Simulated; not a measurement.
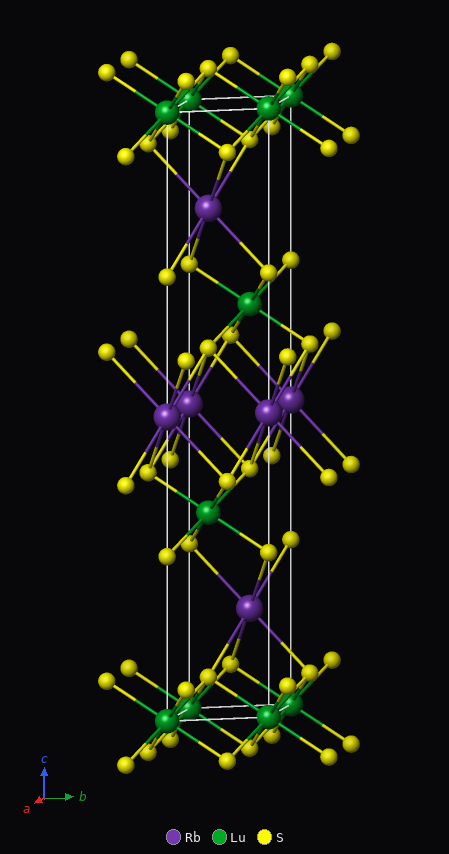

A ball-and-stick picture of a crystal structure, seen slightly off an axis. Lines trace the edges of the conventional unit cell. Some neighbours outside the box are added.

RbLuS2, space group R-3m (No. 166), a = 4.001 Å, b = 4.001 Å, c = 22.987 Å, α = 90.00°, β = 90.00°, γ = 120.00°. The cell started as a structure type known for this compound. Earlier steps of the study, as a rule a relaxation of our own, may have changed the cell and positions, so they can lie some per cent off the listed ones. An electronic-structure calculation with the program was run on it.

This one geometry was computed with an electronic-structure code (DFT, plane waves, PAW) at five levels of theory: r2SCAN, LDA, PBE with spin-orbit coupling, PBE and PBEsol.

Question: Which level gives the highest pressure at this volume, and what does that say about its equilibrium volume?

Answer: Highest: PBE with spin-orbit coupling (-0.1 GPa) and PBE (0.0 GPa), which points to the largest equilibrium volume. Lowest, with the smallest volume: LDA (-4.4 GPa). Levels within 0.5 GPa of each other can't be told apart.

Question: How does the band gap change with the level of theory?

Answer: LDA: a gap of 2.10 eV on the k-mesh; PBEsol: a gap of 2.21 eV on the k-mesh; PBE with spin-orbit coupling: a gap of 2.27 eV on the k-mesh; PBE: a gap of 2.33 eV, indirect; r2SCAN: a gap of 2.72 eV on the k-mesh.

Question: Collect the results in a table.

Answer:
| level | cutoff (eV) | k-mesh of the run's cell | gap (eV) | pressure (GPa) |
| --- | --- | --- | --- | --- |
| r2SCAN | 500 | 10×10×10 | 2.72 | -0.9 |
| LDA | 420 | 10×10×10 | 2.10 | -4.4 |
| PBE with spin-orbit coupling | 420 | 10×10×10 | 2.27 | -0.1 |
| PBE | 420 | 10×10×10 | 2.33 | 0.0 |
| PBEsol | 420 | 10×10×10 | 2.21 | -2.4 |

Gaps are taken on the k-mesh, the band path or extra points of each run.

Wall-clock times with 4 atoms in the input: LDA single point, 8.4 s; PBEsol single point, 8.5 s; r2SCAN single point, 20 s; PBE single point, 48 s; PBE single point with spin-orbit coupling, 59 s. They ran on 2 threads of Intel Xeon Platinum 8375C (Ice Lake). Launch command: `dft run input.yaml --threads 2 --pin off --max-ram 2662MiB --backend cpu --events-out ev --progress --plain --runs-dir out`. This isn't a like-for-like benchmark. The hosts were shared, so the times are rough. The program was a development build.
